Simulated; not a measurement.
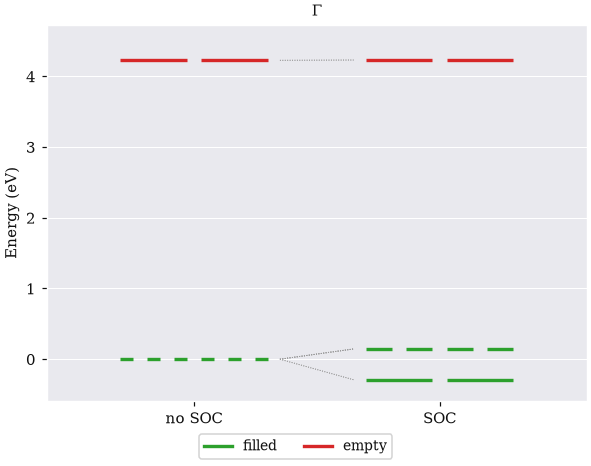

Levels at Γ, each bar one state with spin counted. Zero is the valence top without spin-orbit coupling, and the two sets are aligned on the mean of the six top valence states at Γ.

System: zincblende BeSe, space group F-43m (No. 216), 2 atoms in the primitive cell, in a cell relaxed beforehand; cubic a = 5.177 Å. Run without spin-orbit coupling: PBE, all-electron LAPW, 14×14×14 k mesh, Fermi-Dirac smearing of 0.05 eV. Run with it: PBE, all-electron LAPW, 14×14×14 k mesh, Fermi-Dirac smearing of 0.05 eV. Neither carries moments.

> How does spin-orbit coupling split the valence top at Γ?

The threefold valence top at Γ (six states with spin) splits into a fourfold level on top and a twofold one 0.44 eV below it, the split-off level.

> What happens to the direct gaps?

The vertical gap goes from 4.23 to 4.09 eV at Γ. A third of the splitting is 0.15 eV, which accounts for the change at Γ: the fourfold level rises by about that much.

> And the smallest gap over all k points computed?

It narrows from 2.67 eV (valence top at Γ, conduction bottom at X) to 2.53 eV.

LDA, GGA and most meta-GGA functionals understate gaps.

Of two timed runs behind this (inputs of 2 atoms), the shorter took 20 s of wall time and the longer 1.8 min, on one thread (processor not recorded). The program was a development build.
